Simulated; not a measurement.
## Run report: GaP, band-structure calculation

GaP (Imm2, 2 atoms in the cell), computed with DFT, r2SCAN, plane waves, PAW, no spin polarisation.

The structure was built on a prototype by a generator. The geometry comes from this level: r2SCAN (a point of a series of strains). It belongs to a series of runs on one base structure; here: shear_xy strain +2.5%.

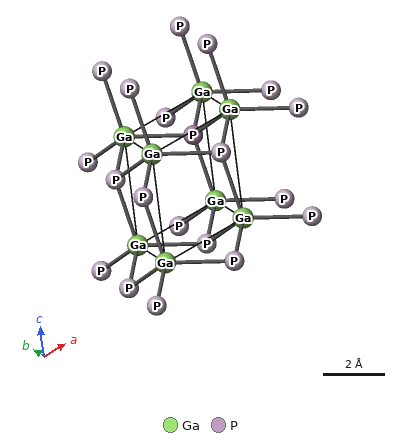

The structure as given in the input (ball-and-stick view of the reduced cell, seen slightly off an axis; neighbours outside the cell are drawn fainter).

### Results in brief

| quantity | value |
| --- | --- |
| outcome | converged |
| space group (tolerance 0.01 Å) | Imm2 (44) |
| electrons treated | 18 |
| free energy | −4550.4771 eV |
| Fermi energy | 7.002 eV |
| gap on the k-point mesh | 1.67 eV |
| pressure | 0.05 GPa |
| largest force (length of the vector) | under 0.001 eV/Å |
| hardware | 4 threads of Intel Xeon @ 2.70GHz, 189 GiB of memory available, shared host |
| wall time | 5.7 s (CPU time 19 s) |
| peak memory | 0.55 GiB |

### The input
```yaml
crystal:
  lattice:
    - [0.0340674912, 2.7253992947, 2.7253992947]
    - [2.7253992947, 0.0340674912, 2.7253992947]
    - [2.7594667859, 2.7594667859, 0.0]
  atoms:
    - { symbol: Ga, position: [0.001658556, 0.001658556, -0.001658556] }
    - { symbol: P, position: [0.248341444, 0.248341444, 0.251658556] }
kpoints:
  mp_grid: { grid: [8, 8, 8] }
  band_path:
    path:
      - [0.0, 0.0, 0.0]
      - [-0.5, -0.5, 0.0]
      - [-0.375, -0.375, 0.25]
      - [-0.375, 0.0, 0.375]
      - [0.0, 0.0, 0.5]
      - [-0.5, -0.25, 0.25]
      - [0.458333, 0.458333, 0.0]
    npoints: 1
hamiltonian:
  xc: r2scan
scf:
  occupations: { method: fixed }
  n_extra_bands: 4
output:
  forces: true
  stress: true
  eigenvalues: true
  write_density: true
  write_potential: true
  elf: true
  volumetric_format: npy
```

Launched with:
```bash
dft run input.yaml --threads 4 --pin off --max-ram 4608MiB --backend cpu --events-out ev --progress --plain --runs-dir out
```

### What the program printed
```
scf.n_extra_bands = 4 over 9 filled bands (N_el = 18.0): the run solves 13 bands
Engine: dft, x86_64-unknown-linux-gnu
Pseudopotentials: kind: paw
Pseudopotential: Ga, paw, valence charge 13, recommended cutoff 500 eV (meta_gga), Ga.paw
Pseudopotential: P, paw, valence charge 5, recommended cutoff 500 eV (meta_gga), P.paw
Functional definition: r2SCAN
  parameter k0 = 0.174
  parameter k1 = 0.065
  parameter a1 = 4.9479
  exchange = r2scan_x(k0 = k0, k1 = k1, a1 = a1)
  correlation = r2scan_c
Crystal: 2 atoms, lattice volume = 40.481 Å³
Basis set: ecut = 500 eV, 1005 PW (Γ), exchange–correlation on 120×120×120 points (64 copies of the dense FFT grid, shifted against one another)
Bands: 13, of which v1, the nominal top of the filled ones, is band 9 counted from 1 (8 counted from 0)
Symmetry: 4 space group operations
Space group: Imm2 (ITA 44), of the structure as read, at distance tolerance 3.4e-5 Å
k-points: 95 of 512 (time reversal used)
Non-local potential: Ga, projectors of the file, l = 0: 2, l = 1: 2, l = 2: 3, l = 3: 1
Non-local potential: P, projectors of the file, l = 0: 2, l = 1: 2, l = 2: 2
PAW form: soft (Blöchl's): semilocal exchange-correlation on the pseudo side does not see the compensation charge
PAW frozen core: Ga, regenerated for the run's functional (the file was generated under x = pbe(κ = 0.804, μ = 0.2195149727645171), c = pbe(β = 0.06672455060314922))
PAW frozen core: P, regenerated for the run's functional (the file was generated under x = pbe(κ = 0.804, μ = 0.2195149727645171), c = pbe(β = 0.06672455060314922))
PAW one-centre angular grid: Ga, 590 points (default); XC on 160 Gauss nodes
PAW one-centre angular grid: P, 302 points (default); XC on 160 Gauss nodes
Initial density: superposition of atomic densities (neutral atoms: chi_scale 0, normalization atom), corrected by the library's trained network
Initial wavefunctions: pseudopotential atomic-orbital guess
Functional: x = r2scan, c = r2scan; τ floored in thin density (d = 2e-4 eV/Å³)
SCF iter   1: F=—  HF=-4550.467838 eV  |F-HF|=—  |Δ(HF+E_count)|=         —  Δρ=8.74e-3  dr2=1.83e-2  dr2_τ=7.37e-3  ethr=1.77e-3  ⟨swp⟩=5.1  Hψ=6604  notcnv=0  defer=176
preconditioner: auto → none  [insulator: Δε(μ)=1.605 eV  Ē_g=16.400 eV  n_scr=14 (ndim 8)  ℏωp=24.8 eV  f_vac=0.012  ε∞_Penn≈3.3]
SCF iter   2: F=—  HF=-4550.478365 eV  |F-HF|=—  |Δ(HF+E_count)|=   1.05e-2  Δρ=2.32e-3  dr2=3.08e-3  dr2_τ=9.66e-5  ethr=1.01e-4  ⟨swp⟩=2.9  Hψ=3168  notcnv=0  defer=186
SCF iter   3: F=—  HF=-4550.476854 eV  |F-HF|=—  |Δ(HF+E_count)|=   1.51e-3  Δρ=1.72e-3  dr2=5.14e-4  dr2_τ=7.47e-6  ethr=1.71e-5  ⟨swp⟩=2.3  Hψ=2307  notcnv=0  defer=190
SCF iter   4: F=—  HF=-4550.477084 eV  |F-HF|=—  |Δ(HF+E_count)|=   2.30e-4  Δρ=2.38e-4  dr2=3.95e-5  dr2_τ=4.57e-7  ethr=2.86e-6  ⟨swp⟩=2.9  Hψ=2256  notcnv=0  defer=190
SCF iter   5: F=—  HF=-4550.477075 eV  |F-HF|=—  |Δ(HF+E_count)|=   9.41e-6  Δρ=8.17e-5  dr2=2.35e-6  dr2_τ=2.93e-8  ethr=2.20e-7  ⟨swp⟩=2.0  Hψ=1529  notcnv=0  defer=145
SCF iter   6: F=-4550.477074 eV  HF=-4550.477074 eV  |F-HF|=5.91e-8  |Δ(HF+E_count)|=   5.58e-7  Δρ=9.60e-6  dr2=3.80e-8  dr2_τ=3.48e-9  ethr=5.56e-10  ⟨swp⟩=12.0  Hψ=11613  notcnv=0
SCF 1 converged in 6 iterations: F = -4550.477074 eV  dr2 = 3.80e-8
  greatest PAW one-centre occupation: 0.993 electrons in one spin orbital (limit 2), on the Ga atom at site 0 (counted from 0), in its partial waves of l = 2
```

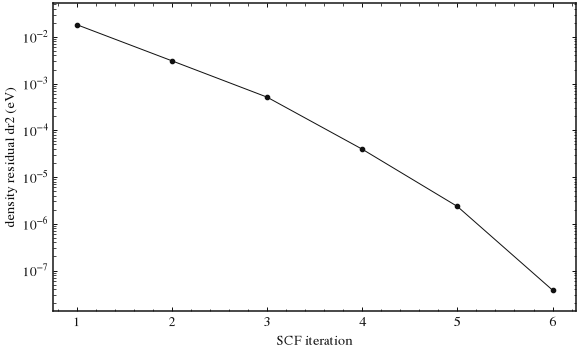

Convergence of the self-consistent field: density residual dr2 against the SCF iteration. The residual falls at every step.

```
NSCF: frozen V_eff on 7 k-points
SCF converged after 6 iterations
Free energy (F): -4550.477074 eV
Harris-Foulkes:  -4550.477074 eV  (|F-HF|=5.91e-8)
Internal energy: -4550.477074 eV  (E = F + TS)
E sigma→0 (E₀):  -4550.477074 eV
Fermi energy:    7.001542 eV
--- Per-component energies (eV) ---
  E_band       = -67.612345
  E_kinetic    = 185.481142
  E_local      = -2202.711399  (includes V_loc(G=0)·N_el)
  E_nonlocal   = 460.452667
  E_hartree    = 1020.494184
  E_xc         = -120.987440
  E_vxc        = -124.830620  (∫ρ·V_xc dr)
  E_paw        = -2579.826976  (= ΣΔE_a)
  E_vpaw       = -433.013322  (= ΣTr[D̂ρ^β])
  E_aug_tail   = -0.000045  (compensation charges beyond the density's cutoff)
  E_vtau       = 6.015365  (kinetic-family band-sum trace: ∫τ·v_τ [+ j·A + Jᵃ·Aᵃ] dr)
  E_ewald      = -1312.635294
  E_core_change = -0.743912  (= ΣΔE_core)
  E_smearing   = -0.000000  (= −TS)
  E_closure    = 0.000000  (closes the sum)
  Σ components = -4550.477074   (vs F -4550.477074, Δ=0.00e0)
--- Forces (eV/Å), atoms counted from 1 ---
  atom   1  Ga    -0.00000000    -0.00000000     0.00020022
  atom   2  P      0.00000000     0.00000000    -0.00019180
  max |Σ_I F_I| component: 8.41e-6 eV/Å
--- Stress (GPa, compression-positive) ---
        0.064961      -1.830189       0.000000
       -1.830189       0.064961      -0.000000
        0.000000      -0.000000       0.022516
  P = ⅓ Tr σ = 0.0508 GPa (0.508 kbar)
--- Band table (eV; the first three rows and the last of 95) ---
  k-point 0: bands = ["-8.0899", "-8.0890", "-8.0876", "-7.9766", "-7.9763", "-6.1254", "6.8045", "6.8940", "7.0015", "9.2327", "10.9264", "11.1085", "11.2267"]
  k-point 1: bands = ["-8.1039", "-8.0850", "-8.0836", "-7.9767", "-7.9761", "-5.9163", "5.1929", "6.6391", "6.7664", "9.8598", "11.3842", "11.5763", "11.6697"]
  k-point 2: bands = ["-8.1375", "-8.0745", "-8.0731", "-7.9759", "-7.9744", "-5.3273", "2.8617", "6.2087", "6.3168", "9.5545", "11.9320", "12.0767", "13.7284"]
  k-point 94: bands = ["-8.2206", "-8.0221", "-8.0148", "-8.0142", "-7.9532", "-3.0309", "-0.0583", "3.9454", "4.2553", "8.6688", "9.1358", "18.1528", "18.2788"]
```

### File bands.tsv
```
# k_distance	band_0	band_1	band_2	band_3	band_4	band_5	band_6	band_7	band_8	band_9	band_10	band_11	band_12
# fermi_ev = 7.001542
# lock_threshold_ev = 1e-6
# [0, 0, 0] at k_distance = 0.000000
# [-0.5, -0.5, 0] at k_distance = 1.152709
# [-0.375, -0.375, 0.25] at k_distance = 1.555222
# [-0.375, 0, 0.375] at k_distance = 2.267106
# [0, 0, 0.5] at k_distance = 2.978990
# [-0.5, -0.25, 0.25] at k_distance = 3.794174
# [0.458333, 0.458333, 0] at k_distance = 6.077506
# levels_relative_to = fermi_ev
# free_energy_ev = -4550.477074
# largest_residual_norms_ev = 1.143e-3 1.359e-3 9.658e-4 1.401e-3 1.490e-3 9.055e-4 1.358e-3 1.461e-3 1.386e-3 2.174e-3 2.079e-3 2.218e-3 2.267e-3
0.000000	-15.091403	-15.090522	-15.089176	-14.978093	-14.977858	-13.126971	-0.197078	-0.107556	0.000000	2.231129	3.924837	4.106979	4.225126
1.152709	-15.222094	-15.023682	-15.016366	-15.015759	-14.954713	-10.032465	-7.059867	-3.056146	-2.746199	1.667301	2.134257	11.151221	11.277209
1.555222	-15.205314	-15.036683	-15.033138	-14.999094	-14.963992	-10.110689	-6.844838	-4.226235	-2.313654	2.568419	4.784279	8.691732	8.787102
2.267106	-15.206368	-15.039709	-15.029649	-14.998187	-14.964705	-10.066259	-6.838143	-4.181086	-2.455981	2.367303	5.077921	8.503897	8.834628
2.978990	-15.179689	-15.064894	-15.063486	-14.972433	-14.969684	-11.022976	-6.973687	-1.248843	-1.164769	2.071939	4.956251	5.046498	8.790023
3.794174	-15.203182	-15.047594	-15.025025	-14.994312	-14.968521	-9.936247	-6.837835	-3.817765	-3.637419	4.860367	5.227201	6.345211	6.626592
6.077506	-15.220422	-15.024911	-15.017683	-15.015020	-14.955100	-10.157509	-6.899552	-3.025070	-2.715812	1.664427	2.218099	10.838850	10.929847
```

### File rho_z.tsv
```
# z_ang	rho[e/angstrom^3]
# format = dft-planar-average/11
# lattice	0.034067491	2.725399295	2.725399295
# lattice	2.725399295	0.034067491	2.725399295
# lattice	2.759466786	2.759466786	0.000000000
# sites	2
# site	31	-0.000000000	-0.000000000	0.009040455
# site	15	1.379733393	1.379733393	1.353659193
0.000000	1.514247e0
0.130083	1.395235e0
0.260165	1.098270e0
0.390248	7.932495e-1
0.520330	5.788151e-1
0.650413	4.556788e-1
0.780495	3.861033e-1
0.910578	3.403882e-1
1.040660	3.057205e-1
1.170743	2.785724e-1
1.300825	2.576904e-1
1.430908	2.409181e-1
1.560990	2.250007e-1
1.691073	2.073333e-1
1.821155	1.872763e-1
1.951238	1.662613e-1
2.081320	1.466485e-1
2.211403	1.303112e-1
2.341485	1.183099e-1
2.471568	1.110340e-1
2.601650	1.088083e-1
2.731733	1.125887e-1
2.861815	1.241275e-1
2.991898	1.466992e-1
3.121980	1.875679e-1
3.252063	2.642965e-1
3.382145	4.110414e-1
3.512228	6.659594e-1
3.642310	1.020149e0
3.772393	1.361250e0
```

### File v_z.tsv
```
# z_ang	v_es[eV]	v_tot[eV]
# format = dft-planar-average/11
# xc	r2scan
# density_cutoff_ev	2000
# datasets	Ga=:simpson_from_first_knot:soft:shift=0	P=:simpson_from_first_knot:soft:shift=0
# lattice	0.034067491	2.725399295	2.725399295
# lattice	2.725399295	0.034067491	2.725399295
# lattice	2.759466786	2.759466786	0.000000000
# sites	2
# site	31	-0.000000000	-0.000000000	0.009040455
# site	15	1.379733393	1.379733393	1.353659193
0.000000	1.442609e0	-1.043302e1
0.130083	4.720778e-1	-1.176642e1
0.260165	-6.551139e-1	-1.309191e1
0.390248	-1.786580e0	-1.429795e1
0.520330	-2.723976e0	-1.518373e1
0.650413	-3.293564e0	-1.564229e1
0.780495	-3.390248e0	-1.560247e1
0.910578	-3.000093e0	-1.494239e1
1.040660	-2.200788e0	-1.374191e1
1.170743	-1.112380e0	-1.220726e1
1.300825	1.970073e-1	-1.042519e1
1.430908	1.736225e0	-8.397874e0
1.560990	3.457278e0	-6.199577e0
1.691073	5.203902e0	-4.022370e0
1.821155	6.777955e0	-2.029096e0
1.951238	8.010302e0	-3.462209e-1
2.081320	8.838562e0	8.613446e-1
2.211403	9.317076e0	1.613493e0
2.341485	9.531647e0	2.048140e0
2.471568	9.511280e0	2.140486e0
2.601650	9.261993e0	1.916267e0
2.731733	8.753137e0	1.404777e0
2.861815	7.970279e0	5.148656e-1
2.991898	7.012474e0	-7.211561e-1
3.121980	6.026370e0	-2.190626e0
3.252063	5.112080e0	-3.776508e0
3.382145	4.298752e0	-5.316828e0
3.512228	3.570146e0	-6.723541e0
3.642310	2.894570e0	-7.986488e0
3.772393	2.221407e0	-9.174413e0
```

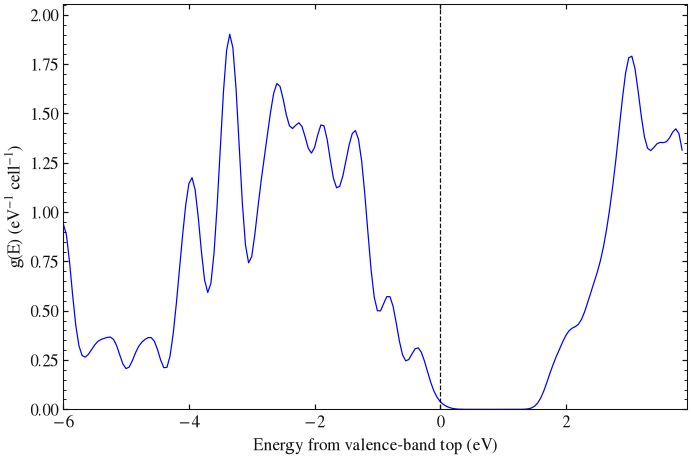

Density of states (the curve is built from the levels of the k mesh with Gaussians 0.3 eV wide, which also blur the band edges), with energies from the valence-band top. There is a gap of 1.67 eV on the k-point mesh. Small ripples come from the finite k-point mesh.

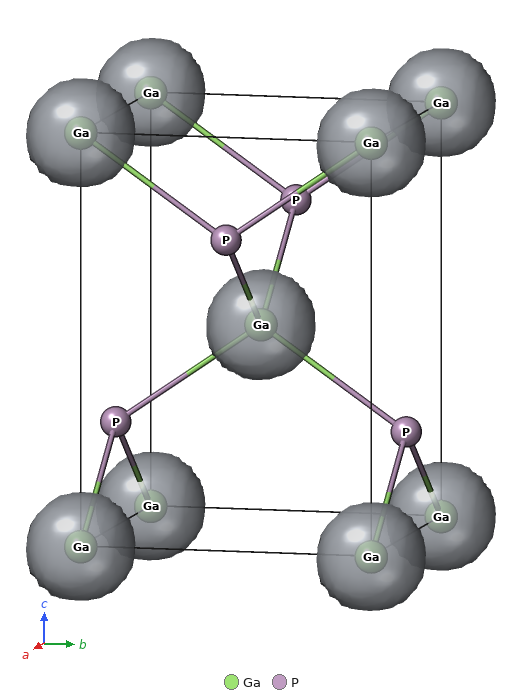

Isosurface of the valence charge density (pseudo) at 1 e/Å³ (grey), seen slightly off an axis. Sticks mark near contacts. The outline is the cell set on symmetry axes. At this value the density breaks into separate islands; it holds about 50 % of the electrons treated as valence (semicore included). It is pinched off along the Ga–P (2.35 Å) contacts. On the grid the lowest density along these lines, outside the cores, is 0.54 e/Å³ (Ga–P, 2.35 Å). The plotted fields are those of the smooth pseudo-waves, so they aren't physical inside the PAW spheres.

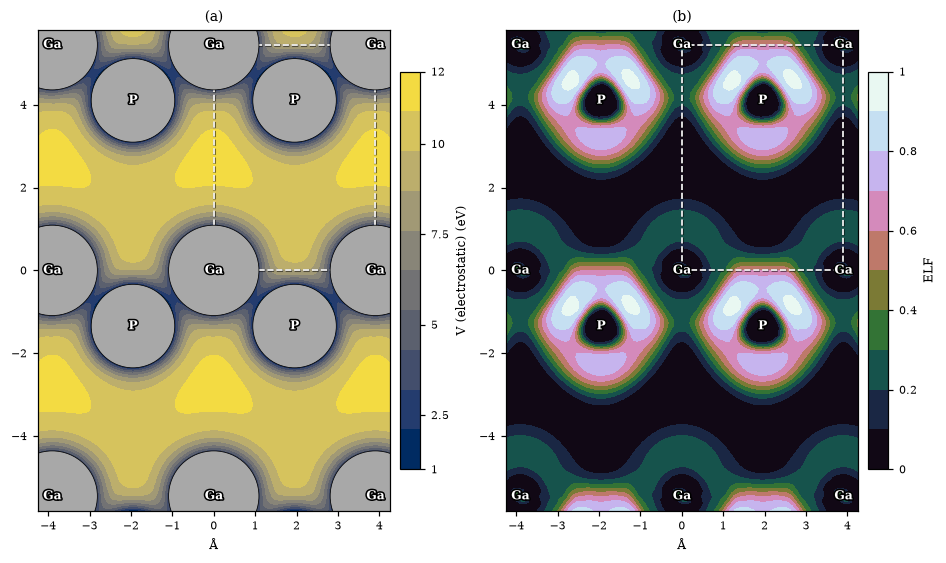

(a) electrostatic potential (local pseudopotential plus Hartree) felt by an electron; (b) ELF on the (100) plane of the conventional cell. Grey discs, where drawn, cover atomic cores. The section cuts through Ga and P sites. Ga–P (2.37 Å): the ELF is about 0.80 at the midpoint. Outside the cores the potential energy rises away from the atoms and is highest about 2.4 Å from the nearest atoms; outside the discs it spans about 10 eV, and its zero is arbitrary.
